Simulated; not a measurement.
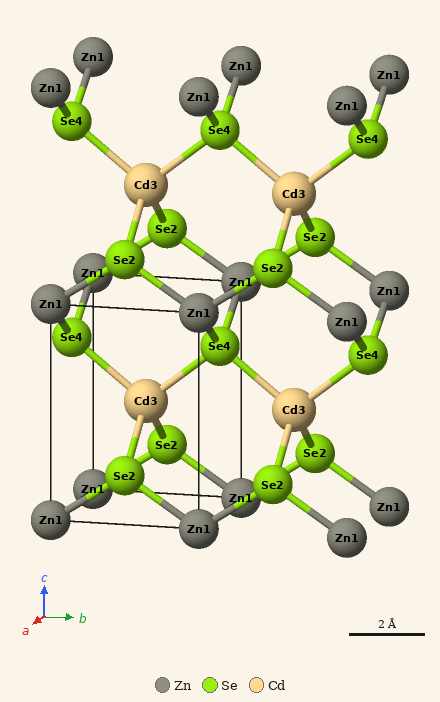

Fig. 1: The input geometry of the first run (ball-and-stick view of the cell of the calculation, repeated 1 × 2 × 2, seen slightly off an axis; atoms are numbered from 1 in the order of the input). Near neighbours in the crystal (not all of them lie inside the picture): Zn has 4 Se at 2.47 Å; Se has 2 Cd at 2.64 Å and 2 Zn at 2.47 Å; Cd has 4 Se at 2.64 Å.

# What a change does: band-structure calculation on ZnCdSe2

System: ZnCdSe2 (P-4m2, 4 atoms in the cell).
Method of the first run: DFT, PBE, plane waves, PAW, no spin polarisation.

The structure was built on a prototype by a generator; it need not be a known phase. The geometry comes from this level: r2SCAN. Text and figures count atoms from 1; the logs count them from 0 in places.

**Input, the first run**
```yaml
crystal:
  lattice:
    - [4.1506020762, 0.0, 0.0]
    - [0.0, 4.1506020762, 0.0]
    - [0.0, 0.0, 5.9547743044]
  atoms:
    - { symbol: Zn, position: [0.0, 0.0, 0.0] }
    - { symbol: Se, position: [0.0, 0.5, 0.2262045903] }
    - { symbol: Cd, position: [0.5, 0.5, 0.5] }
    - { symbol: Se, position: [0.5, 0.0, 0.7737954097] }
kpoints:
  mp_grid: { grid: [6, 6, 4] }
  band_path:
    path:
      - [0.0, 0.0, 0.0]
      - [0.0, 0.5, 0.0]
      - [0.5, 0.5, 0.0]
      - [0.0, 0.0, 0.5]
      - [0.0, 0.5, 0.5]
      - [0.5, 0.5, 0.5]
    npoints: 1
hamiltonian:
  xc: pbe
scf:
  occupations: { method: fixed }
  n_extra_bands: 5
output:
  forces: true
  stress: true
  eigenvalues: true
```

Launched with:
```bash
dft run input.yaml --threads 2 --pin off --max-ram 2764MiB --backend cpu --events-out ev --progress --plain --runs-dir out
```

Hardware: 2 threads of Arm Neoverse V1, 24 GiB of memory available, shared host.

**Output, shortened to warnings, some set-up lines, iterations and results (the first run)**
```
Basis set: ecut = 420 eV, 1971 PW (Γ), exchange–correlation on 60×60×80 points (8 copies of the dense FFT grid, shifted against one another)
Symmetry: 8 space group operations
k-points: 30 of 144 (time reversal used)
Initial density: superposition of atomic densities (neutral atoms: chi_scale 0, normalization atom), corrected by the library's trained network
[...]
SCF iter   1: F=—  HF=-22514.256461 eV  |F-HF|=—  |Δ(HF+E_count)|=         —  Δρ=8.43e-4  dr2=1.29e-3  ethr=1.77e-3  ⟨swp⟩=5.0  Hψ=3518  notcnv=0  defer=80
SCF iter   2: F=—  HF=-22514.257399 eV  |F-HF|=—  |Δ(HF+E_count)|=   9.38e-4  Δρ=4.96e-4  dr2=3.65e-4  ethr=2.02e-6  ⟨swp⟩=2.0  Hψ=2134  notcnv=0  defer=89
SCF iter   3: F=—  HF=-22514.257461 eV  |F-HF|=—  |Δ(HF+E_count)|=   6.18e-5  Δρ=3.50e-4  dr2=8.81e-5  ethr=5.70e-7  ⟨swp⟩=2.0  Hψ=1675  notcnv=0  defer=89
SCF iter   4: F=—  HF=-22514.257430 eV  |F-HF|=—  |Δ(HF+E_count)|=   3.04e-5  Δρ=1.07e-4  dr2=1.16e-5  ethr=1.38e-7  ⟨swp⟩=2.0  Hψ=1409  notcnv=0  defer=44
SCF iter   5: F=—  HF=-22514.257441 eV  |F-HF|=—  |Δ(HF+E_count)|=   1.09e-5  Δρ=5.25e-5  dr2=4.30e-6  ethr=1.82e-8  ⟨swp⟩=3.0  Hψ=2087  notcnv=0  defer=72
SCF iter   6: F=—  HF=-22514.257448 eV  |F-HF|=—  |Δ(HF+E_count)|=   7.45e-6  Δρ=2.23e-5  dr2=4.97e-7  ethr=6.72e-9  ⟨swp⟩=2.0  Hψ=1620  notcnv=0  defer=88
SCF iter   7: F=-22514.257449 eV  HF=-22514.257449 eV  |F-HF|=8.63e-8  |Δ(HF+E_count)|=   4.98e-7  Δρ=7.76e-6  dr2=4.06e-8  ethr=1.56e-10  ⟨swp⟩=7.9  Hψ=5837  notcnv=0
SCF 1 converged in 7 iterations: F = -22514.257449 eV  dr2 = 4.06e-8
NSCF: frozen V_eff on 6 k-points
SCF converged after 7 iterations
Free energy (F): -22514.257449 eV
Harris-Foulkes:  -22514.257449 eV  (|F-HF|=8.63e-8)
Internal energy: -22514.257449 eV  (E = F + TS)
E sigma→0 (E₀):  -22514.257449 eV
Fermi energy:    7.092213 eV
--- Per-component energies (eV) ---
  E_band       = -1277.209555
  E_kinetic    = 873.544343
  E_local      = -10789.199209  (includes V_loc(G=0)·N_el)
  E_nonlocal   = -543.653188
  E_hartree    = 5075.965025
  E_xc         = -522.312239
  E_vxc        = -469.912076  (∫ρ·V_xc dr)
  E_paw        = -9734.346653  (= ΣΔE_a)
  E_vpaw       = -499.923013  (= ΣTr[D̂ρ^β])
  E_aug_tail   = -0.001507  (compensation charges beyond the density's cutoff)
  E_ewald      = -6874.254021
  E_smearing   = -0.000000  (= −TS)
  E_closure    = -0.000000  (closes the sum)
  Σ components = -22514.257449   (vs F -22514.257449, Δ=0.00e0)
--- Forces (eV/Å), atoms counted from 1 ---
  atom   1  Zn    -0.00000000     0.00000000     0.00000000
  atom   2  Se     0.00000000    -0.00000000     0.02523547
  atom   3  Cd    -0.00000000     0.00000000     0.00000000
  atom   4  Se     0.00000000    -0.00000000    -0.02523547
  max |Σ_I F_I| component: 1.99e-16 eV/Å
--- Stress (GPa, compression-positive) ---
        1.767638       0.000000       0.000000
        0.000000       1.767638      -0.000000
        0.000000      -0.000000       1.760159
  P = ⅓ Tr σ = 1.7651 GPa (17.651 kbar)
```

The input of the second run differs as follows (lines with − go, lines with + come):
```diff
-  xc: pbe
+  xc: r2scan
```

What does this change do to the results?

The total energies belong to different methods, so their difference says nothing on which is more stable or more accurate. The gap on the mesh goes from 0.79 to 1.30 eV. The pressure goes from 1.77 to −0.01 GPa. The largest force goes from 0.025 to 0.001 eV/Å. The functional changes from PBE to r2SCAN. The SCF takes 8 iterations against 7. The default cutoff goes from 420 to 500 eV with the change. The plane waves at Γ go from 1971 to 2597. On the same kind of shared host the second run took about 2.4 times as long.

**Output, shortened to warnings, some set-up lines, iterations and results (the second run)**
```
Basis set: ecut = 500 eV, 2597 PW (Γ), exchange–correlation on 128×128×180 points (64 copies of the dense FFT grid, shifted against one another)
Symmetry: 8 space group operations
k-points: 30 of 144 (time reversal used)
Initial density: superposition of atomic densities (neutral atoms: chi_scale 0, normalization atom), corrected by the library's trained network
[...]
SCF iter   1: F=—  HF=-22553.268008 eV  |F-HF|=—  |Δ(HF+E_count)|=         —  Δρ=1.04e-2  dr2=5.48e-2  dr2_τ=2.05e-2  ethr=1.77e-3  ⟨swp⟩=5.0  Hψ=3535  notcnv=0  defer=78
SCF iter   2: F=—  HF=-22553.272646 eV  |F-HF|=—  |Δ(HF+E_count)|=   4.64e-3  Δρ=2.57e-3  dr2=4.79e-3  dr2_τ=6.80e-4  ethr=8.56e-5  ⟨swp⟩=2.1  Hψ=1941  notcnv=0  defer=87
SCF iter   3: F=—  HF=-22553.272033 eV  |F-HF|=—  |Δ(HF+E_count)|=   6.12e-4  Δρ=2.51e-3  dr2=3.50e-3  dr2_τ=1.66e-4  ethr=7.48e-6  ⟨swp⟩=2.0  Hψ=1682  notcnv=0  defer=89
SCF iter   4: F=—  HF=-22553.272178 eV  |F-HF|=—  |Δ(HF+E_count)|=   1.45e-4  Δρ=3.78e-4  dr2=1.68e-4  dr2_τ=5.78e-6  ethr=5.47e-6  ⟨swp⟩=2.0  Hψ=1471  notcnv=0  defer=89
SCF iter   5: F=—  HF=-22553.272242 eV  |F-HF|=—  |Δ(HF+E_count)|=   6.36e-5  Δρ=1.77e-4  dr2=3.31e-5  dr2_τ=9.04e-7  ethr=2.62e-7  ⟨swp⟩=2.2  Hψ=1876  notcnv=0  defer=82
SCF iter   6: F=—  HF=-22553.272264 eV  |F-HF|=—  |Δ(HF+E_count)|=   2.22e-5  Δρ=4.45e-5  dr2=3.16e-6  dr2_τ=1.15e-7  ethr=5.17e-8  ⟨swp⟩=2.5  Hψ=1772  notcnv=0  defer=30
SCF iter   7: F=—  HF=-22553.272265 eV  |F-HF|=—  |Δ(HF+E_count)|=   6.23e-7  Δρ=2.01e-5  dr2=3.59e-7  dr2_τ=1.14e-8  ethr=4.93e-9  ⟨swp⟩=2.1  Hψ=1707  notcnv=0  defer=30
SCF iter   8: F=-22553.272265 eV  HF=-22553.272265 eV  |F-HF|=1.26e-9  |Δ(HF+E_count)|=   1.98e-7  Δρ=8.25e-6  dr2=7.05e-8  dr2_τ=9.99e-10  ethr=1.56e-10  ⟨swp⟩=9.3  Hψ=5393  …
SCF 1 converged in 8 iterations: F = -22553.272265 eV  dr2 = 7.05e-8
NSCF: frozen V_eff on 6 k-points
SCF converged after 8 iterations
Free energy (F): -22553.272265 eV
Harris-Foulkes:  -22553.272265 eV  (|F-HF|=1.26e-9)
Internal energy: -22553.272265 eV  (E = F + TS)
E sigma→0 (E₀):  -22553.272265 eV
Fermi energy:    6.789407 eV
--- Per-component energies (eV) ---
  E_band       = -1333.383970
  E_kinetic    = 873.613121
  E_local      = -10799.982698  (includes V_loc(G=0)·N_el)
  E_nonlocal   = -537.442814
  E_hartree    = 5084.941393
  E_xc         = -488.656296
  E_vxc        = -510.650766  (∫ρ·V_xc dr)
  E_paw        = -9807.213561  (= ΣΔE_a)
  E_vpaw       = -559.403396  (= ΣTr[D̂ρ^β])
  E_aug_tail   = -0.000459  (compensation charges beyond the density's cutoff)
  E_vtau       = 30.580958  (kinetic-family band-sum trace: ∫τ·v_τ [+ j·A + Jᵃ·Aᵃ] dr)
  E_ewald      = -6874.254021
  E_core_change = -4.276930  (= ΣΔE_core)
  E_smearing   = -0.000000  (= −TS)
  E_closure    = 0.000000  (closes the sum)
  Σ components = -22553.272265   (vs F -22553.272265, Δ=0.00e0)
--- Forces (eV/Å), atoms counted from 1 ---
  atom   1  Zn    -0.00000000     0.00000000     0.00000000
  atom   2  Se     0.00000000    -0.00000000     0.00052703
  atom   3  Cd    -0.00000000     0.00000000     0.00000000
  atom   4  Se     0.00000000    -0.00000000    -0.00052703
  max |Σ_I F_I| component: 1.96e-16 eV/Å
--- Stress (GPa, compression-positive) ---
       -0.023679       0.000000       0.000000
        0.000000      -0.023679      -0.000000
        0.000000      -0.000000       0.010914
  P = ⅓ Tr σ = -0.0121 GPa (-0.121 kbar)
```

**The two runs side by side**

```tsv
quantity	the first run	the second run
outcome	converged	converged
free energy per atom (eV)	−5628.5644	−5638.3181
gap on the mesh (eV)	0.79	1.30
pressure (GPa)	1.77	−0.01
largest force (eV/Å)	0.025	0.001
SCF iterations	7	8
irreducible k-points	30	30
plane waves at Γ	1971	2597
wall time (shared host)	7.5 s	18 s
```
